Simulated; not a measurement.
System: TiO₂, space group Fm-3m (No. 225) (one of a set of cubic test structures, which need not be the stable phase).

Computed with a development build: equation of state of a cubic crystal from periodic Kohn-Sham density functional theory without spin, third-order Birch-Murnaghan fit to the free energies; pressure of the converged LAPW basis. Level: r2SCAN.

- structure type: fluorite
- atoms in cell: 3
- space group number: 225
- lattice centring: face-centred primitive
- k mesh: 12×12×12
- occupation method: Fermi–Dirac
- occupation width: 0.1 eV
- datasets: all-electron LAPW
- density tolerance: 1e−09 eV
- bands: 22
- nucleus: point
- search for lower states: default

Describe the result: the energy above the lowest point and pressure against volume. The volume takes the values 8.6416, 8.9234, 9.2052, 9.4870, 9.7688 Å³/atom.

A third-order Birch–Murnaghan fit gives V0 = 9.18 Å³/atom, B0 = 276 GPa and B′ = 4.2. The energy above the lowest point is 29.7 meV/atom at volume 8.6416 Å³/atom and 29.5 meV/atom at 9.7688 Å³/atom; the lowest computed point is at volume 9.2052 Å³/atom (0.0 meV/atom). The pressure falls from 18.8 GPa at volume 8.6416 Å³/atom to −15.1 GPa at 9.7688 Å³/atom, and changes sign near 9.18 Å³/atom.

| volume (Å³/atom) | energy above the lowest point (meV/atom) | pressure (GPa) |
| --- | --- | --- |
| 8.6416 | 29.7 | 18.8 |
| 8.9234 | 6.2 | 8.2 |
| 9.2052 | 0.0 | −0.9 |
| 9.4870 | 8.5 | −8.6 |
| 9.7688 | 29.5 | −15.1 |

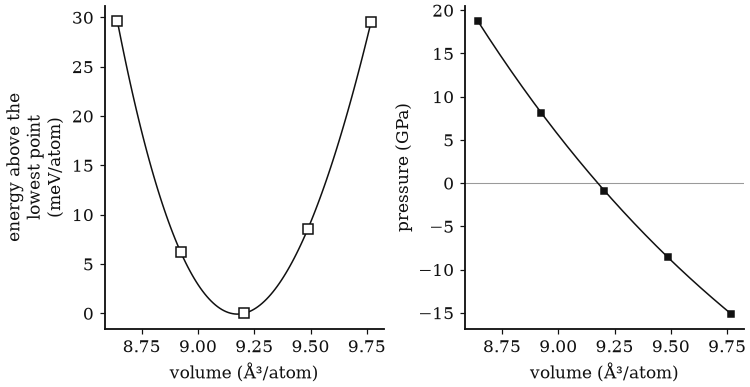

Keep in mind: cubic model structure, not the ambient form.
